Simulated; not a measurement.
System: zincblende ZnO, space group F-43m, 2 atoms in the primitive cell, relaxed with r2SCAN; unstrained, cubic a = 4.553 Å. All lengths are scaled by the strain listed; symmetry fixes the atoms. Points keep the names and reduced coordinates of the unstrained primitive cell. Method: r2SCAN, built-in PAW set, no spin polarisation, no spin-orbit coupling, 10×10×10 k mesh, 500 eV cutoff, fixed occupations.

At 0 % the lowest conduction level lies 1.13 eV (Γ) above the valence top at Γ.

Q: How does this level move from −3.97 % to +5 %?

A: Γ falls by 0.39 eV. A straight line through the points has a slope of −43 at Γ (meV for each 1 % of strain).

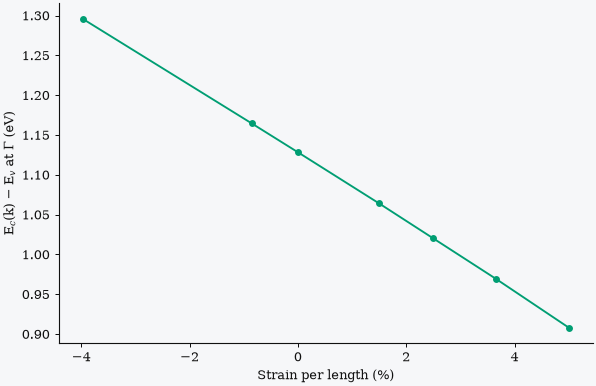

Lowest conduction level at Γ, counted from the valence-band top at Γ.

```csv
strain,Γ (eV)
−3.97 %,1.30
−0.85 %,1.16
0 %,1.13
+1.5 %,1.06
+2.5 %,1.02
+3.65 %,0.97
+5 %,0.91
```

The PAW data sets were made with another functional. LDA, GGA and most meta-GGA functionals understate gaps. The usual form of ZnO is wurtzite.

Timing: 7 timed runs behind this (r2SCAN single point; inputs of 2 atoms) needed 1.1 to 3.2 s of wall time each (median 2.5 s), on 2 to 4 threads of Arm Neoverse V1 (where recorded). Some hosts were shared with other jobs. The program was a development build.
